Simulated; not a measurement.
# Run report: GaN, band-structure calculation

System: GaN (P6₃mc, 4 atoms in the cell).
Method: DFT, PBE, plane waves, PAW, no spin polarisation.

The structure was built on a prototype by a generator. The geometry comes from this level: r2SCAN.

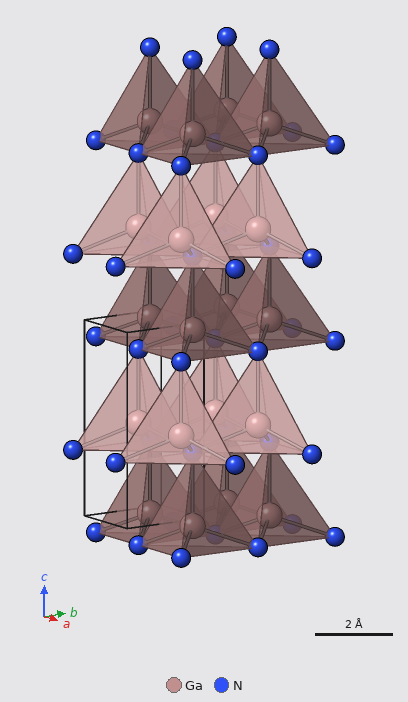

The structure (polyhedral view of the cell of the calculation, repeated 2 × 2 × 2, seen slightly off an axis; polyhedra are completed across the faces of the cell).

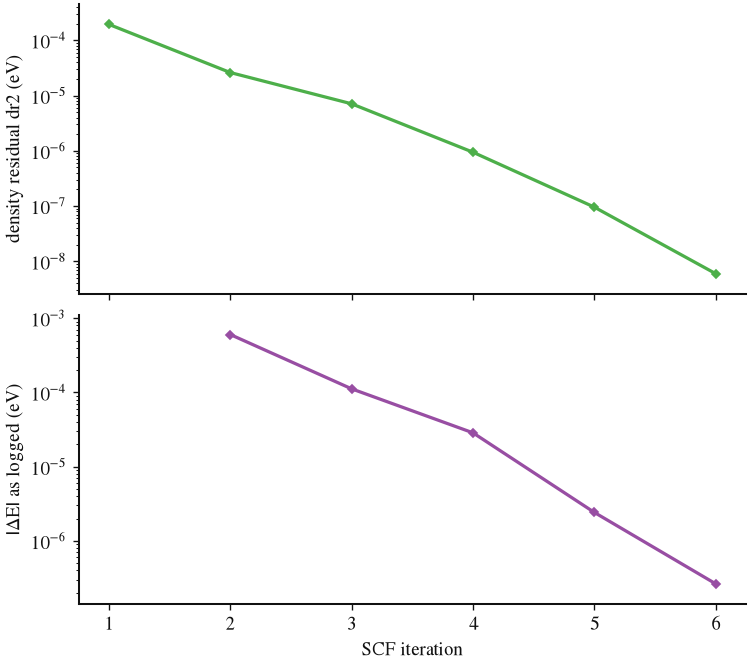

Convergence of the self-consistent field: density residual dr2 and size of the energy change against the SCF iteration. The residual falls at every step.

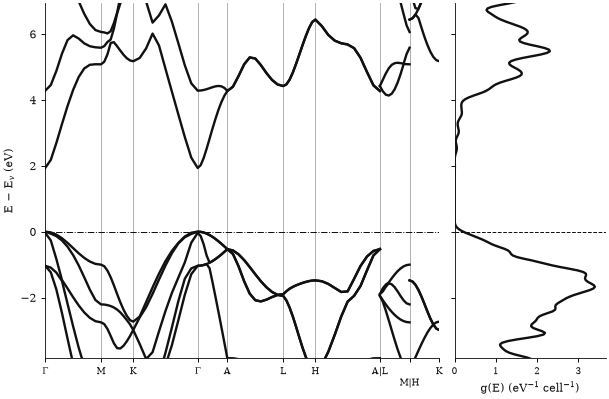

Band structure along Γ–M–K–Γ–A–L–H–A|L–M|H–K and density of states (the curve is built from the levels of the k mesh with Gaussians 0.3 eV wide, which also blur the band edges), with energies from the valence-band top. There is a gap of 1.93 eV on this path, direct, at Γ.

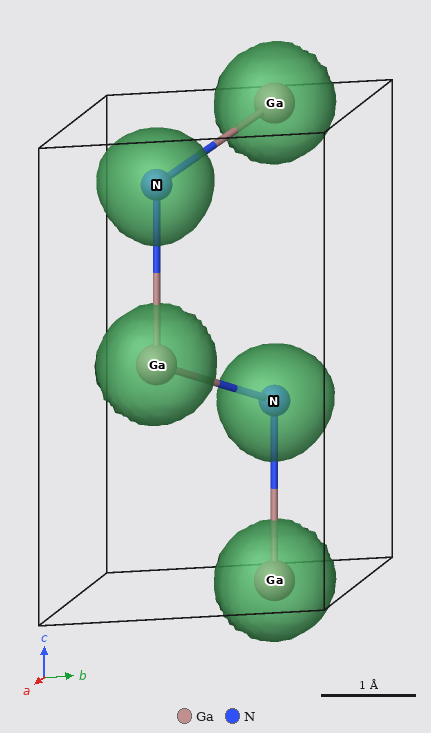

Isosurface of the valence pseudo-density at 1.5 e/Å³ (green), seen slightly off an axis. Sticks mark near contacts. The outline is the cell set on symmetry axes. At this value the density breaks into separate islands; it holds about 60 % of the electrons treated as valence (semicore included). It is pinched off along the Ga–N (1.95 Å) contacts. On the grid the lowest density along these lines, outside the cores, is 0.73 e/Å³ (Ga–N, 1.95 Å). The fields are those of the smooth PAW valence density.

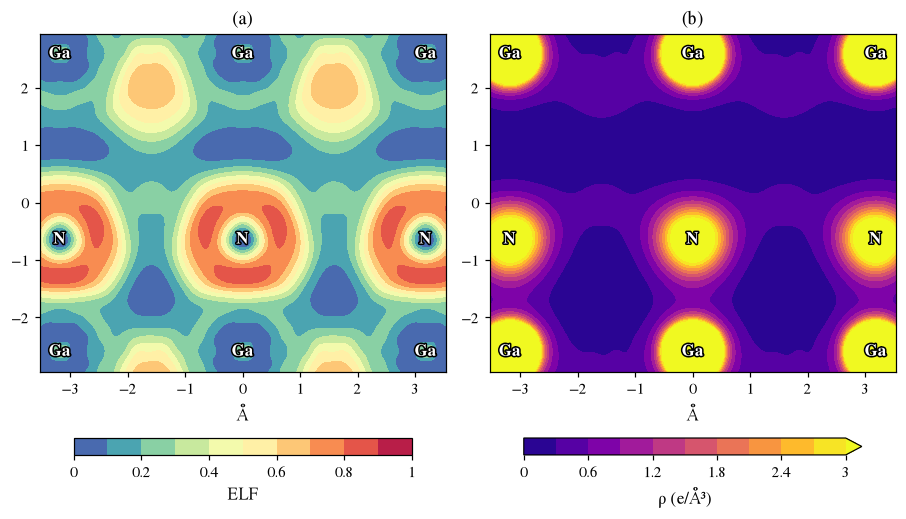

(a) ELF; (b) valence pseudo-density on the (100) plane of the conventional cell. The plane passes through Ga and N nuclei. Ga–N (1.95 Å): the density is about 0.76 e/Å³ at the midpoint; the ELF is about 0.50 at the midpoint. Away from the nuclei the density in this plane falls to 0.06 e/Å³ at its lowest.

The input that produced these results follows, with the program's output.

Input:
```yaml
crystal:
  lattice:
    - [3.1831494038, 0.0, 0.0]
    - [-1.5915747019, 2.7566882477, 0.0]
    - [0.0, 0.0, 5.1836255107]
  atoms:
    - { symbol: Ga, position: [0.3333333333, 0.6666666667, -0.0008868064] }
    - { symbol: Ga, position: [0.6666666667, 0.3333333333, 0.4991131936] }
    - { symbol: "N", position: [0.3333333333, 0.6666666667, 0.3758868064] }
    - { symbol: "N", position: [0.6666666667, 0.3333333333, 0.8758868064] }
kpoints:
  mp_grid: { grid: [12, 12, 6] }
  band_path:
    path:
      - [[0.0, 0.0, 0.0], [0.5, 6.637317568321e-17, -3.923220319664e-19], [0.3333333333333, 0.3333333333333, -7.846440639327e-19], [0.0, 0.0, 0.0], [7.428269403092e-51, 1.091957918323e-35, 0.5], [0.5, 6.626224462031e-17, 0.5], [0.3333333333333, 0.3333333333333, 0.5], [7.428269403092e-51, 1.091957918323e-35, 0.5]]
      - [[0.5, 6.626224462031e-17, 0.5], [0.5, 6.637317568321e-17, -3.923220319664e-19]]
      - [[0.3333333333333, 0.3333333333333, 0.5], [0.3333333333333, 0.3333333333333, -7.846440639327e-19]]
    npoints: 10
hamiltonian:
  xc: pbe
scf:
  occupations: { method: fermi_dirac, width: 0.02 }
  n_extra_bands: 5
output:
  forces: true
  stress: true
  eigenvalues: true
  write_density: true
  write_potential: true
  elf: true
  volumetric_format: npy
```

Command:
```bash
dft run input.yaml --threads 4 --pin off --max-ram 7372MiB --backend cpu --events-out ev --progress --plain --runs-dir out
```

Output:
```
scf.n_extra_bands = 5 over 18 filled bands (N_el = 36.0): the run solves 23 bands
Engine: dft, aarch64-unknown-linux-gnu
Pseudopotentials: kind: paw
Pseudopotential: Ga, paw, valence charge 13, recommended cutoff 420 eV (normal), Ga.paw
Pseudopotential: N, paw, valence charge 5, recommended cutoff 420 eV (normal), N.paw
Functional definition: PBE
  parameter kappa = 0.804
  parameter beta = 0.06672455060314922
  exchange = pbe_x(kappa = kappa, mu = beta*pi^2/3)
  correlation = pbe_c(beta = beta)
Crystal: 4 atoms, lattice volume = 45.486 Å³
Basis set: ecut = 420 eV, 893 PW (Γ), exchange–correlation on 48×48×72 points (8 copies of the dense FFT grid, shifted against one another)
Bands: 23, of which v1, the nominal top of the filled ones, is band 18 counted from 1 (17 counted from 0)
Symmetry: 12 space group operations
Space group: P63mc (ITA 186), of the structure as read, at distance tolerance 3.6e-5 Å
k-points: 76 of 864 (time reversal used)
Non-local potential: Ga, projectors of the file, l = 0: 2, l = 1: 2, l = 2: 3, l = 3: 1
Non-local potential: N, projectors of the file, l = 0: 2, l = 1: 2, l = 2: 1
PAW form: soft (Blöchl's): semilocal exchange-correlation on the pseudo side does not see the compensation charge
PAW one-centre angular grid: Ga, 590 points (default); XC on 64 Gauss nodes
PAW one-centre angular grid: N, 110 points (default); XC on 64 Gauss nodes
Initial density: superposition of atomic densities (neutral atoms: chi_scale 0, normalization atom), corrected by the library's trained network
Initial wavefunctions: pseudopotential atomic-orbital guess
Functional: x = pbe(κ = 0.804, μ = 0.2195149727645171), c = pbe(β = 0.06672455060314922)
SCF iter   1: F=—  HF=-8335.807656 eV  |F-HF|=—  |Δ(HF+E_count)|=         —  Δρ=8.52e-4  dr2=1.94e-4  ethr=1.77e-3  ⟨swp⟩=5.3  Hψ=7210  notcnv=0
preconditioner: auto → Resta (q_TF=auto, 2.624 Å⁻¹)  ε∞=4.7  [insulator: Δε(μ)=1.927 eV  Ē_g=17.235 eV  σ=0.020 eV  W_gap=1.00  n_scr=22 (ndim 8)  ℏωp=33.0 eV  f_vac=0.009  D(μ)=0.00/eV (n_scr^D=0)  ε∞_Penn≈4.7]
SCF iter   2: F=—  HF=-8335.808260 eV  |F-HF|=—  |Δ(HF+E_count)|=   6.04e-4  Δρ=3.98e-4  dr2=2.61e-5  ethr=5.39e-7  ⟨swp⟩=2.1  Hψ=3831  notcnv=0  defer=13
SCF iter   3: F=—  HF=-8335.808371 eV  |F-HF|=—  |Δ(HF+E_count)|=   1.12e-4  Δρ=1.88e-4  dr2=7.10e-6  ethr=7.26e-8  ⟨swp⟩=2.0  Hψ=2903  notcnv=0  defer=14
SCF iter   4: F=—  HF=-8335.808400 eV  |F-HF|=—  |Δ(HF+E_count)|=   2.86e-5  Δρ=5.42e-5  dr2=9.45e-7  ethr=1.97e-8  ⟨swp⟩=2.0  Hψ=3011  notcnv=0  defer=15
iter 5 did not close the SCF: its close was put off for the readings that it lacked (scf_convergence_deferred on its scf_iter line)
SCF iter   5: F=-8335.808403 eV  HF=-8335.808402 eV  |F-HF|=2.45e-7  |Δ(HF+E_count)|=   2.42e-6  Δρ=1.88e-5  dr2=9.60e-8  ethr=2.62e-9  ⟨swp⟩=2.0  Hψ=3036  notcnv=0  defer=15
SCF iter   6: F=-8335.808403 eV  HF=-8335.808403 eV  |F-HF|=4.10e-9  |Δ(HF+E_count)|=   2.64e-7  Δρ=3.87e-6  dr2=6.01e-9  ethr=2.67e-10  ⟨swp⟩=7.3  Hψ=10961  notcnv=0
SCF 1 converged in 6 iterations: F = -8335.808403 eV  dr2 = 6.01e-9
  greatest PAW one-centre occupation: 0.995 electrons in one spin orbital (limit 2), on the Ga atom at site 0 (counted from 0), in its partial waves of l = 2
NSCF: frozen V_eff on 93 k-points
SCF converged after 6 iterations
Free energy (F): -8335.808403 eV
Harris-Foulkes:  -8335.808403 eV  (|F-HF|=4.10e-9)
Internal energy: -8335.808403 eV  (E = F + TS)
E sigma→0 (E₀):  -8335.808403 eV
Fermi energy:    10.738886 eV
--- Per-component energies (eV) ---
  E_band       = -7.963213
  E_kinetic    = 494.944989
  E_local      = -3897.409116  (includes V_loc(G=0)·N_el)
  E_nonlocal   = 948.866972
  E_hartree    = 1794.524775
  E_xc         = -257.813437
  E_vxc        = -268.572367  (∫ρ·V_xc dr)
  E_paw        = -4240.790404  (= ΣΔE_a)
  E_vpaw       = -874.843678  (= ΣTr[D̂ρ^β])
  E_aug_tail   = 0.000124  (compensation charges beyond the density's cutoff)
  E_ewald      = -3178.132305
  E_smearing   = -0.000000  (= −TS)
  E_closure    = 0.000000  (closes the sum)
  Σ components = -8335.808403   (vs F -8335.808403, Δ=0.00e0)
--- Forces (eV/Å), atoms counted from 1 ---
  atom   1  Ga    -0.00000000    -0.00000000     0.00468174
  atom   2  Ga    -0.00000000     0.00000000     0.00468174
  atom   3  N     -0.00000000    -0.00000000    -0.00469337
  atom   4  N      0.00000000     0.00000000    -0.00469337
  max |Σ_I F_I| component: 2.33e-5 eV/Å
--- Stress (GPa, compression-positive) ---
        6.179089       0.000000       0.000000
       -0.000000       6.179089       0.000000
        0.000000       0.000000       6.260988
  P = ⅓ Tr σ = 6.2064 GPa (62.064 kbar)
--- Band table (eV; the first three rows and the last of 76) ---
  k-point 0: bands = ["-6.2515", "-5.3393", "-3.7263", "-3.7113", "-3.7113", "-3.6498", "-3.6498", "-3.4568", "-3.4568", "-3.3583", "-3.3583", "-2.1078", "2.6872", "8.7257", "8.7257", "9.7241", "9.7625", "9.7625", "11.6964", "14.0432", "18.9789", "19.6882", "19.6882"]
  k-point 1: bands = ["-6.1707", "-5.3702", "-3.7099", "-3.7099", "-3.7033", "-3.6564", "-3.6564", "-3.4477", "-3.4477", "-3.3627", "-3.3627", "-2.3888", "3.1934", "8.7914", "8.7914", "8.9149", "9.6901", "9.6901", "12.3785", "14.0977", "18.7857", "19.7199", "19.7199"]
  k-point 2: bands = ["-5.9560", "-5.4800", "-3.7037", "-3.7037", "-3.6726", "-3.6726", "-3.6092", "-3.4251", "-3.4251", "-3.3762", "-3.3762", "-2.9324", "4.4057", "7.4763", "8.9748", "8.9748", "9.4934", "9.4934", "13.3761", "14.1852", "18.3855", "18.8225", "19.8667"]
  k-point 75: bands = ["-5.1680", "-5.1680", "-3.5910", "-3.5910", "-3.5748", "-3.5748", "-3.4361", "-3.4361", "-3.4120", "-3.4120", "-1.6631", "-1.6631", "3.5878", "3.5878", "5.5545", "5.5545", "8.2827", "8.2827", "16.2021", "16.2021", "17.0996", "17.0996", "18.8375"]
```

File rho_z.tsv:
```
# z_ang	rho[e/angstrom^3]
# format = dft-planar-average/11
# lattice	3.183149404	0.000000000	0.000000000
# lattice	-1.591574702	2.756688248	0.000000000
# lattice	0.000000000	0.000000000	5.183625511
# sites	4
# site	31	0.000000000	1.837792165	-0.004596872
# site	31	1.591574702	0.918896083	2.587215883
# site	7	0.000000000	1.837792165	1.948456439
# site	7	1.591574702	0.918896083	4.540269194
0.000000	2.188881e0
0.143990	1.742826e0
0.287979	1.017939e0
0.431969	5.139649e-1
0.575958	2.858615e-1
0.719948	1.988576e-1
0.863938	1.701172e-1
1.007927	1.746568e-1
1.151917	2.070985e-1
1.295906	2.700886e-1
1.439896	3.680435e-1
1.583886	4.954967e-1
1.727875	6.251159e-1
1.871865	7.366881e-1
2.015854	8.448205e-1
2.159844	1.025691e0
2.303834	1.415185e0
2.447823	1.964793e0
2.591813	2.188881e0
2.735802	1.742826e0
2.879792	1.017939e0
3.023782	5.139649e-1
3.167771	2.858615e-1
3.311761	1.988576e-1
3.455750	1.701172e-1
3.599740	1.746568e-1
3.743730	2.070985e-1
3.887719	2.700886e-1
4.031709	3.680435e-1
4.175698	4.954967e-1
4.319688	6.251159e-1
4.463678	7.366881e-1
4.607667	8.448205e-1
4.751657	1.025691e0
4.895646	1.415185e0
5.039636	1.964793e0
```

File v_z.tsv:
```
# z_ang	v_es[eV]	v_tot[eV]
# format = dft-planar-average/11
# xc	pbe
# density_cutoff_ev	1680
# datasets	Ga=:simpson_from_first_knot:soft	N=:simpson_from_first_knot:soft
# lattice	3.183149404	0.000000000	0.000000000
# lattice	-1.591574702	2.756688248	0.000000000
# lattice	0.000000000	0.000000000	5.183625511
# sites	4
# site	31	0.000000000	1.837792165	-0.004596872
# site	31	1.591574702	0.918896083	2.587215883
# site	7	0.000000000	1.837792165	1.948456439
# site	7	1.591574702	0.918896083	4.540269194
0.000000	2.766250e0	-1.016073e1
0.143990	3.688245e0	-8.489855e0
0.287979	4.405048e0	-6.875634e0
0.431969	5.393013e0	-4.850881e0
0.575958	6.752189e0	-2.418357e0
0.719948	8.458001e0	8.339097e-2
0.863938	1.018467e1	1.990856e0
1.007927	1.137281e1	3.113556e0
1.151917	1.180814e1	3.313471e0
1.295906	1.123559e1	2.070607e0
1.439896	9.389455e0	-6.567814e-1
1.583886	6.659445e0	-4.306859e0
1.727875	3.527165e0	-8.301206e0
1.871865	7.505793e-1	-1.182614e1
2.015854	-8.790750e-1	-1.406752e1
2.159844	-1.095714e0	-1.469751e1
2.303834	-1.599179e-1	-1.386427e1
2.447823	1.338198e0	-1.213024e1
2.591813	2.766250e0	-1.016073e1
2.735802	3.688245e0	-8.489855e0
2.879792	4.405048e0	-6.875634e0
3.023782	5.393013e0	-4.850881e0
3.167771	6.752189e0	-2.418357e0
3.311761	8.458001e0	8.339097e-2
3.455750	1.018467e1	1.990856e0
3.599740	1.137281e1	3.113556e0
3.743730	1.180814e1	3.313471e0
3.887719	1.123559e1	2.070607e0
4.031709	9.389455e0	-6.567814e-1
4.175698	6.659445e0	-4.306859e0
4.319688	3.527165e0	-8.301206e0
4.463678	7.505793e-1	-1.182614e1
4.607667	-8.790750e-1	-1.406752e1
4.751657	-1.095714e0	-1.469751e1
4.895646	-1.599179e-1	-1.386427e1
5.039636	1.338198e0	-1.213024e1
```

Summary:

| quantity | value |
| --- | --- |
| outcome | converged |
| space group (tolerance 0.01 Å) | P6₃mc (186) |
| electrons treated | 36 |
| free energy | −8335.8084 eV |
| Fermi energy | 10.739 eV |
| gap on the k-point mesh | 1.93 eV |
| pressure | 6.21 GPa |
| largest force (length of the vector) | 0.005 eV/Å |
| hardware | 4 threads of Arm Neoverse V1, 24 GiB of memory available, shared host |
| wall time | 4 s (CPU time 13 s) |
| peak memory | 0.41 GiB |

Remarks:

The cell is under a pressure of 6.2 GPa at this level, so it is not at its volume of zero pressure.
